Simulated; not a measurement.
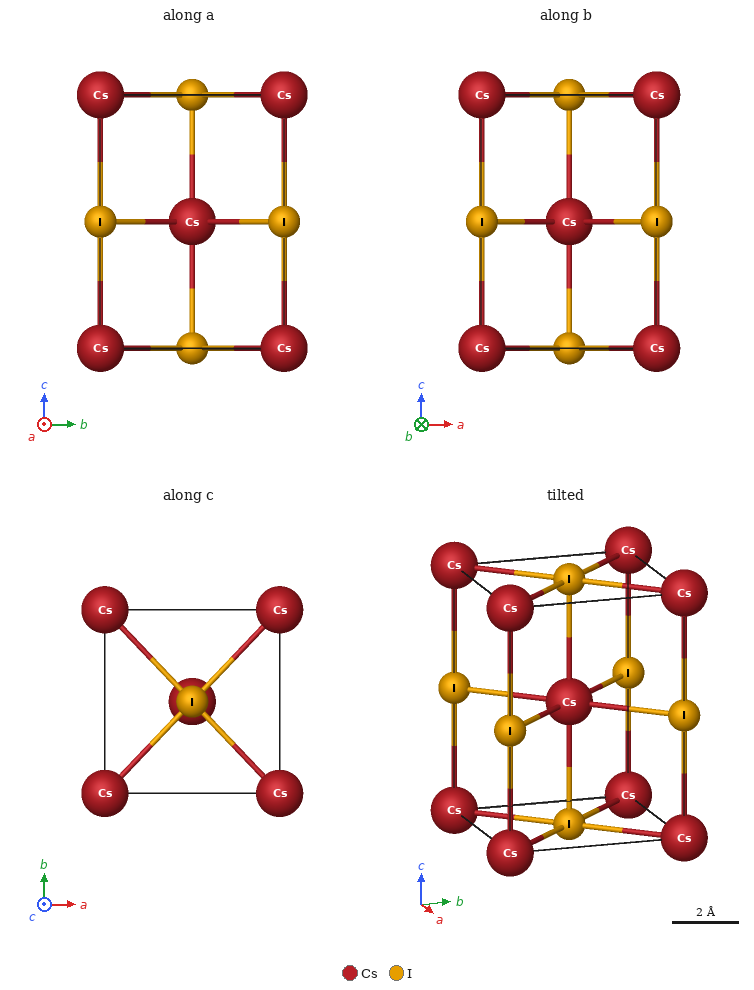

Shown here is a ball-and-stick view of the crystal, taken along the a axis, along the b axis, along the c axis and slightly off an axis. The conventional unit cell is outlined; an atom on or near a face, edge or corner is repeated at each equivalent position.

Lattice parameters: a = 5.3696 Å, b = 5.6421 Å, c = 7.7864 Å, α = 90.000°, β = 90.000°, γ = 90.000°.

Put the structure into a CIF in P1 with every atom of the cell.

Answer.
```cif
data_structure
_symmetry_space_group_name_H-M 'P 1'
_symmetry_Int_Tables_number 1
_cell_length_a 5.3696
_cell_length_b 5.6421
_cell_length_c 7.7864
_cell_angle_alpha 90.000
_cell_angle_beta 90.000
_cell_angle_gamma 90.000
_cell_volume 235.89
loop_
_atom_site_label
_atom_site_type_symbol
_atom_site_fract_x
_atom_site_fract_y
_atom_site_fract_z
_atom_site_occupancy
Cs1 Cs 0.0000 0.0000 0.0000 1
I1 I 0.0000 0.0000 0.5000 1
Cs2 Cs 0.5000 0.5000 0.5000 1
I2 I 0.5000 0.5000 0.0000 1
```

The cell started as a structure type filled with these elements by a generator (whether the compound takes this form wasn't checked). The cell was then strained or its atoms displaced on purpose. A calculation with the program used it as input.

Run time: the r2SCAN single point behind this (2 atoms in its input) took 12 s of wall time on 4 threads (processor not recorded). The command was `dft run input.yaml --threads 4 --pin off --max-ram 3686MiB --backend cpu --events-out ev --progress --plain --runs-dir out`. The program was a development build.
